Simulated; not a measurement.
# Band-structure calculation, with input and output: Ge2Si

Ge2Si (P-3m1, 6 atoms in the cell), computed with DFT r2SCAN, scalar-relativistic, plane waves, PAW, no spin polarisation.

The structure was made by a generator, so it may or may not be a known phase. Figures and captions count atoms from 1; the log counts them from 0 in places.

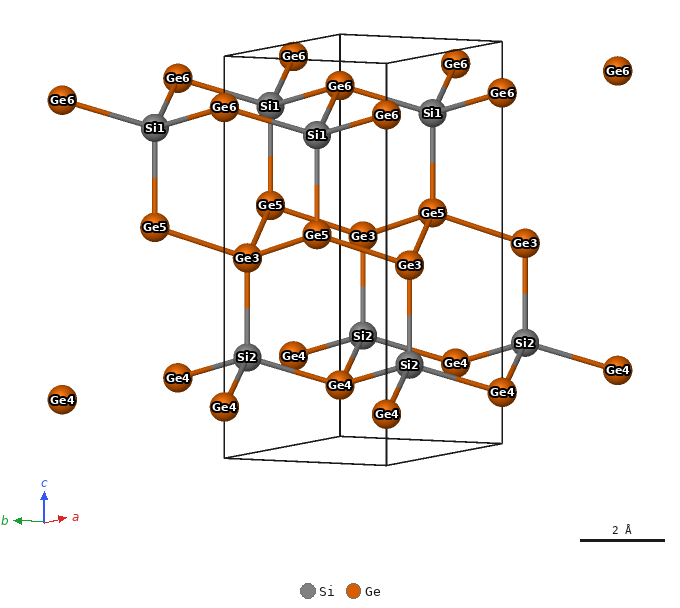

Figure 1. The input geometry (ball-and-stick view of the cell of the calculation, repeated 2 × 2 × 1, seen at an oblique angle; atoms are numbered from 1 in the order of the input). An atom can appear more than once, as a periodic image.

## The input
```yaml
crystal:
  lattice:
    - [3.9955312957, -2.89e-08, 0.0]
    - [-1.9977656229, 3.4602316181, 0.0]
    - [0.0, 0.0, 9.7871257]
  atoms:
    - { symbol: Si, position: [0.3333333333, 0.6666666667, 0.791495] }
    - { symbol: Si, position: [0.6666666667, 0.3333333333, 0.208505] }
    - { symbol: Ge, position: [0.6666666667, 0.3333333333, 0.455877] }
    - { symbol: Ge, position: [0.0, 0.0, 0.127624] }
    - { symbol: Ge, position: [0.3333333333, 0.6666666667, 0.544123] }
    - { symbol: Ge, position: [0.0, 0.0, 0.872376] }
basis:
  ecutwfc: 500
kpoints:
  mp_grid: { grid: [12, 12, 4] }
  band_path:
    path:
      - [[0.0, 0.0, 0.0], [0.5, 0.0, 0.0], [0.33333333, 0.33333333, 0.0], [0.0, 0.0, 0.0], [0.0, 0.0, 0.5], [0.5, 0.0, 0.5], [0.33333333, 0.33333333, 0.5], [0.0, 0.0, 0.5]]
      - [[0.5, 0.0, 0.5], [0.5, 0.0, 0.0]]
      - [[0.33333333, 0.33333333, 0.5], [0.33333333, 0.33333333, 0.0]]
    npoints: 14
hamiltonian:
  xc: r2scan
scf:
  occupations: { method: gaussian, width: 0.02 }
  n_extra_bands: 15
output:
  forces: true
  stress: true
  eigenvalues: true
  populations: true
  dos: { projected: true, de: 0.02, nscf_kmesh: { grid: [18, 18, 6] } }
  bader: true
  write_density: true
  write_potential: true
  elf: true
  volumetric_format: npy
```

Run as:
```bash
dft run input.yaml --threads 4 --pin off --max-ram 8192MiB --backend cpu --events-out ev --progress --plain --runs-dir out
```

## What the program printed
```
scf.n_extra_bands = 15 over 32 filled bands (N_el = 64.0): the run solves 47 bands
Engine: dft, aarch64-unknown-linux-gnu
Pseudopotentials: kind: paw
Pseudopotential: Si, paw, valence charge 4, recommended cutoff 500 eV (meta_gga), Si.paw
Pseudopotential: Ge, paw, valence charge 14, recommended cutoff 500 eV (meta_gga), Ge.paw
Functional definition: r2SCAN
  parameter k0 = 0.174
  parameter k1 = 0.065
  parameter a1 = 4.9479
  exchange = r2scan_x(k0 = k0, k1 = k1, a1 = a1)
  correlation = r2scan_c
Crystal: 6 atoms, lattice volume = 135.312 Å³
Basis set: ecut = 500 eV, 3437 PW (Γ), exchange–correlation on 120×120×288 points (64 copies of the dense FFT grid, shifted against one another)
Bands: 47, of which v1, the nominal top of the filled ones, is band 32 counted from 1 (31 counted from 0)
Symmetry: 12 space group operations
Space group: P-3m1 (ITA 164), of the structure as read, at distance tolerance 5.1e-5 Å
k-points: 69 of 576
Non-local potential: Si, projectors of the file, l = 0: 2, l = 1: 2, l = 2: 2
Non-local potential: Ge, projectors of the file, l = 0: 2, l = 1: 2, l = 2: 3, l = 3: 1
PAW form: soft (Blöchl's): semilocal exchange-correlation on the pseudo side does not see the compensation charge
PAW frozen core: Si, regenerated for the run's functional (the file was generated under x = pbe(κ = 0.804, μ = 0.2195149727645171), c = pbe(β = 0.06672455060314922))
PAW frozen core: Ge, regenerated for the run's functional (the file was generated under x = pbe(κ = 0.804, μ = 0.2195149727645171), c = pbe(β = 0.06672455060314922))
PAW one-centre angular grid: Si, 302 points (default); XC on 160 Gauss nodes
PAW one-centre angular grid: Ge, 590 points (default); XC on 160 Gauss nodes
Initial density: superposition of atomic densities (neutral atoms: chi_scale 0, normalization atom), corrected by the library's trained network
Initial wavefunctions: pseudopotential atomic-orbital guess
Functional: x = r2scan, c = r2scan; τ floored in thin density (d = 2e-4 eV/Å³)
SCF iter   1: F=—  HF=-18489.638210 eV  |F-HF|=—  |Δ(HF+E_count)|=         —  Δρ=5.87e-3  dr2=4.35e-2  dr2_τ=1.72e-2  ethr=1.77e-3  ⟨swp⟩=6.0  Hψ=13503  notcnv=0  defer=117
preconditioner: auto → Resta (q_TF=auto, 2.408 Å⁻¹)  ε∞=2.2  [insulator: Δε(μ)=0.744 eV  Ē_g=23.311 eV  σ=0.020 eV  W_gap=1.00  n_scr=36 (ndim 8)  ℏωp=25.5 eV  f_vac=0.025  D(μ)=0.00/eV (n_scr^D=0)  ε∞_Penn≈2.2]
SCF iter   2: F=—  HF=-18489.656412 eV  |F-HF|=—  |Δ(HF+E_count)|=   1.82e-2  Δρ=1.61e-3  dr2=3.27e-3  dr2_τ=7.43e-5  ethr=6.80e-5  ⟨swp⟩=2.9  Hψ=6750  notcnv=0  defer=588
SCF iter   3: F=—  HF=-18489.655642 eV  |F-HF|=—  |Δ(HF+E_count)|=   7.70e-4  Δρ=1.09e-3  dr2=1.00e-3  dr2_τ=1.10e-5  ethr=5.11e-6  ⟨swp⟩=2.0  Hψ=4454  notcnv=0  defer=588
SCF iter   4: F=—  HF=-18489.655591 eV  |F-HF|=—  |Δ(HF+E_count)|=   5.12e-5  Δρ=2.60e-4  dr2=7.15e-5  dr2_τ=3.85e-7  ethr=1.56e-6  ⟨swp⟩=2.0  Hψ=3066  notcnv=0  defer=588
SCF iter   5: F=—  HF=-18489.655591 eV  |F-HF|=—  |Δ(HF+E_count)|=   4.54e-7  Δρ=5.34e-5  dr2=1.79e-5  dr2_τ=5.77e-8  ethr=1.12e-7  ⟨swp⟩=2.0  Hψ=4808  notcnv=0  defer=588
SCF iter   6: F=—  HF=-18489.655587 eV  |F-HF|=—  |Δ(HF+E_count)|=   3.78e-6  Δρ=1.73e-5  dr2=2.93e-7  dr2_τ=4.65e-9  ethr=2.79e-8  ⟨swp⟩=2.0  Hψ=4718  notcnv=0  defer=588
SCF iter   7: F=-18489.655587 eV  HF=-18489.655587 eV  |F-HF|=1.42e-8  |Δ(HF+E_count)|=   2.83e-7  Δρ=3.36e-6  dr2=1.57e-8  dr2_τ=3.56e-10  ethr=1.56e-10  ⟨swp⟩=15.3  Hψ=22931  notcnv=0
SCF 1 converged in 7 iterations: F = -18489.655587 eV  dr2 = 1.57e-8
  greatest PAW one-centre occupation: 0.998 electrons in one spin orbital (limit 2), on the Ge atom at site 4 (counted from 0), in its partial waves of l = 2
```

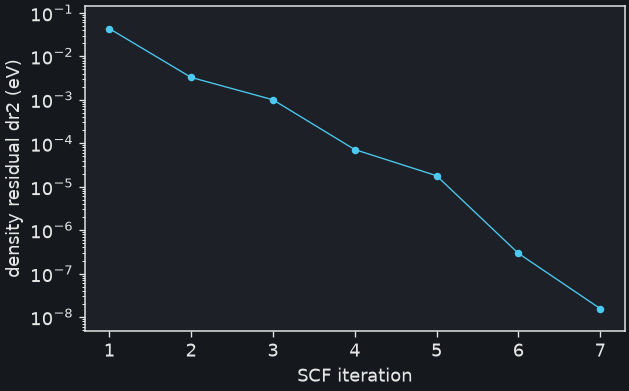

Figure 2. Convergence of the self-consistent field: density residual dr2 against the SCF iteration. The residual falls at every step.

```
NSCF: frozen V_eff on 129 k-points
NSCF: frozen V_eff on 202 k-points
SCF converged after 7 iterations
Free energy (F): -18489.655587 eV
Harris-Foulkes:  -18489.655587 eV  (|F-HF|=1.42e-8)
Internal energy: -18489.655587 eV  (E = F + TS)
E sigma→0 (E₀):  -18489.655587 eV
Fermi energy:    7.667658 eV
--- Per-component energies (eV) ---
  E_band       = -669.447365
  E_kinetic    = 521.809064
  E_local      = -10737.115891  (includes V_loc(G=0)·N_el)
  E_nonlocal   = 1729.439466
  E_hartree    = 4737.461273
  E_xc         = -378.033890
  E_vxc        = -369.236617  (∫ρ·V_xc dr)
  E_paw        = -9175.715121  (= ΣΔE_a)
  E_vpaw       = -1308.356041  (= ΣTr[D̂ρ^β])
  E_aug_tail   = 0.000078  (compensation charges beyond the density's cutoff)
  E_vtau       = 19.090045  (kinetic-family band-sum trace: ∫τ·v_τ [+ j·A + Jᵃ·Aᵃ] dr)
  E_ewald      = -5183.004638
  E_core_change = -4.495929  (= ΣΔE_core)
  E_smearing   = -0.000000  (= −TS)
  E_closure    = 0.000000  (closes the sum)
  Σ components = -18489.655587   (vs F -18489.655587, Δ=0.00e0)
--- Forces (eV/Å), atoms counted from 1 ---
  atom   1  Si    -0.00000000    -0.00000000    -0.00020710
  atom   2  Si     0.00000000     0.00000000     0.00020710
  atom   3  Ge    -0.00000000    -0.00000000     0.05627294
  atom   4  Ge    -0.00000000    -0.00000000    -0.03937359
  atom   5  Ge     0.00000000     0.00000000    -0.05627294
  atom   6  Ge     0.00000000     0.00000000     0.03937359
  max |Σ_I F_I| component: 9.25e-18 eV/Å
--- Stress (GPa, compression-positive) ---
       -2.515076       0.000000      -0.000000
        0.000000      -2.515076      -0.000000
       -0.000000      -0.000000      -2.505702
  P = ⅓ Tr σ = -2.5120 GPa (-25.120 kbar)
--- Band table (eV; the first three rows and the last of 69) ---
  k-point 0: bands = ["-17.9055", "-17.8890", "-17.8890", "-17.8219", "-17.8219", "-17.8111", "-17.8111", "-17.7898", "-17.7898", "-17.7737", "-17.7737", "-17.7448", "-17.7417", "-17.7359", "-17.7359", "-17.6990", "-17.6311", "-17.6311", "-17.6016", "-17.6016", "-5.5458", "-4.3458", "-4.0733", "1.0690", "1.6223", "6.0049", "6.0049", "6.1961", "6.1961", "7.2370", "7.2894", "7.2894", "8.1557", "8.2737", "8.6360", "9.9334", "9.9334", "10.0010", "10.9674", "10.9674", "11.3797", "11.3797", "14.7133", "14.7348", "15.0512", "15.8150", "15.9434"]
  k-point 1: bands = ["-17.9055", "-17.8890", "-17.8890", "-17.8219", "-17.8219", "-17.8112", "-17.8112", "-17.7897", "-17.7897", "-17.7738", "-17.7738", "-17.7448", "-17.7417", "-17.7359", "-17.7359", "-17.6990", "-17.6311", "-17.6311", "-17.6016", "-17.6016", "-5.4607", "-4.7701", "-3.6246", "0.2162", "2.7899", "5.9074", "5.9074", "6.0308", "6.3896", "6.3896", "7.1364", "7.1364", "8.1507", "8.5470", "9.0133", "10.1492", "10.1492", "10.4909", "10.8908", "10.8908", "11.3074", "11.3074", "13.4951", "15.0877", "15.1937", "15.5539", "15.5539"]
  k-point 2: bands = ["-17.9055", "-17.8890", "-17.8890", "-17.8219", "-17.8219", "-17.8112", "-17.8112", "-17.7897", "-17.7897", "-17.7738", "-17.7738", "-17.7448", "-17.7417", "-17.7359", "-17.7359", "-17.6991", "-17.6311", "-17.6311", "-17.6016", "-17.6016", "-5.2659", "-5.1200", "-3.3412", "-0.2406", "4.3443", "4.3970", "5.8550", "5.8550", "6.6220", "6.6220", "6.9046", "6.9046", "8.0942", "8.8623", "8.8938", "10.5613", "10.5613", "10.6186", "10.6186", "11.2255", "11.2255", "11.7060", "12.1311", "15.0801", "15.5085", "15.5085", "15.6277"]
  k-point 68: bands = ["-17.9227", "-17.9008", "-17.8339", "-17.8339", "-17.8246", "-17.8246", "-17.7863", "-17.7863", "-17.7698", "-17.7698", "-17.7375", "-17.7375", "-17.7316", "-17.7316", "-17.7271", "-17.7130", "-17.6923", "-17.6413", "-17.6413", "-17.5618", "-2.6636", "-2.3343", "-2.3343", "-0.8085", "-0.1844", "-0.1844", "3.0995", "3.0995", "3.2627", "4.3847", "4.3847", "4.4547", "10.4759", "10.7270", "10.7270", "11.1348", "11.1348", "11.1919", "13.3835", "13.4720", "13.7210", "13.7210", "14.0045", "14.0045", "15.3011", "15.3011", "15.9710"]
--- Löwdin populations: 6 sites ---
  site symbol       q [e]
     0     Si      3.8747
     1     Si      3.8747
     2     Ge     14.0020
     3     Ge     14.0421
     4     Ge     14.0020
     5     Ge     14.0421
  spilling = 0.002534 (of n_electrons = 64.000000)
--- Bader charges: 6 sites ---
  site symbol  charge [e]  shift [e]
     0     Si      0.2878     0.0029
     1     Si      0.2879     0.0029
     2     Ge     -0.0809     0.0005
     3     Ge     -0.2070     0.0024
     4     Ge     -0.0809     0.0005
     5     Ge     -0.2069     0.0024
  estimated error of the sums over rays = 2.9e-4 e
```

## File populations.tsv
```
# site	symbol	l	j	q
# orbitals = lowdin
# n_electrons = 64.000000
# spilling = 0.002534
0	Si	0_3S	-	1.212477
0	Si	1_3P	-	2.662248
1	Si	0_3S	-	1.212477
1	Si	1_3P	-	2.662248
2	Ge	0_4S	-	1.304963
2	Ge	1_4P	-	2.700863
2	Ge	2_3D	-	9.996213
3	Ge	0_4S	-	1.308026
3	Ge	1_4P	-	2.738001
3	Ge	2_3D	-	9.996121
4	Ge	0_4S	-	1.304963
4	Ge	1_4P	-	2.700863
4	Ge	2_3D	-	9.996213
5	Ge	0_4S	-	1.308026
5	Ge	1_4P	-	2.738001
5	Ge	2_3D	-	9.996121
```

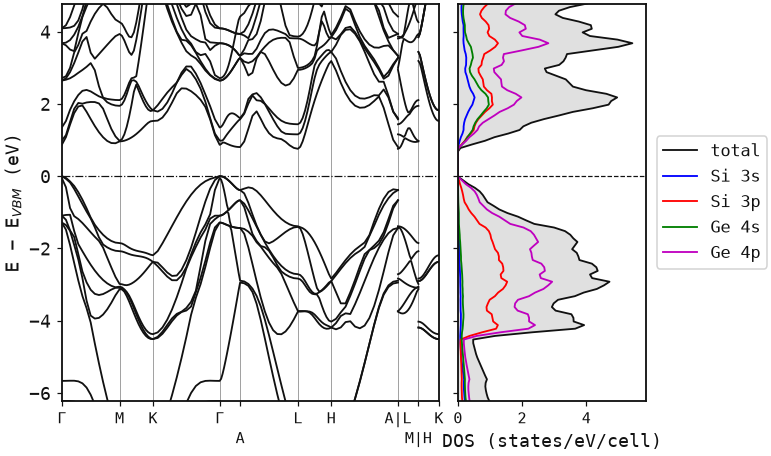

Figure 3. Band structure along Γ–M–K–Γ–A–L–H–A|L–M|H–K and density of states (projected on Löwdin-orthogonalised atomic shells), with energies from the valence-band top. There is a gap of 0.76 eV on this path, indirect, from Γ to L.

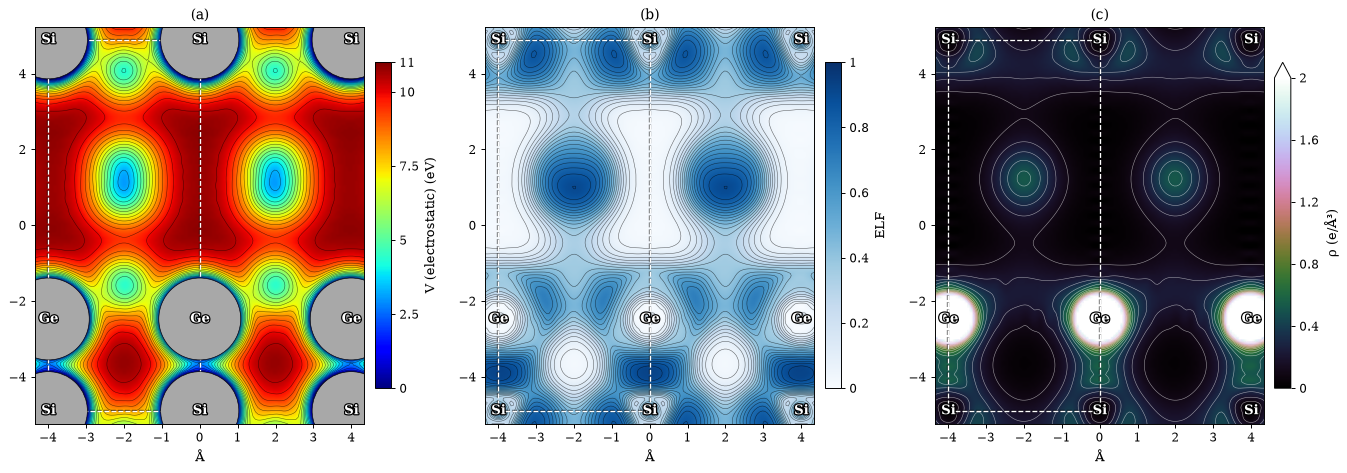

Figure 4. (a) electrostatic potential energy of an electron; (b) electron localisation function; (c) valence electron density on the (100) plane of the conventional cell. Grey discs, where drawn, cover atomic cores. The density dies away to nearly zero in the voids. Outside the cores the potential energy rises away from the atoms and is highest about 2.4 Å from the nearest atoms; outside the discs it spans about 10 eV, and its zero is arbitrary. The plotted fields are those of the smooth pseudo-waves, so they aren't physical inside the PAW spheres.

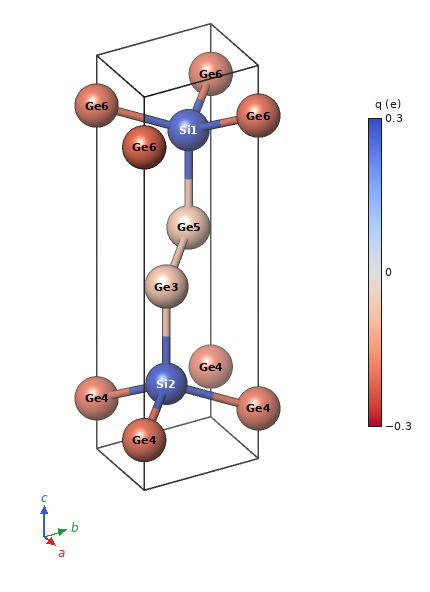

Figure 5. Bader charges, as the colour of each atom (ball-and-stick view of the cell of the calculation, seen slightly off an axis; atoms are numbered from 1 in the order of the input). By element: Si +0.29 and Ge −0.21 to −0.08 e.

## Results in brief

| quantity | value |
| --- | --- |
| outcome | converged |
| space group (tolerance 0.01 Å) | P-3m1 (164) |
| electrons treated | 64 |
| free energy | −18489.6556 eV |
| Fermi energy | 7.668 eV |
| gap on the k-point mesh | 0.76 eV |
| gap on the band path | 0.76 eV |
| pressure | −2.51 GPa |
| largest force (length of the vector) | 0.056 eV/Å |
| hardware | 4 threads of Arm Neoverse V2, 240 GiB of memory available, shared host |
| wall time | 70 s (CPU time 4.6 min) |
| peak memory | 1.3 GiB |
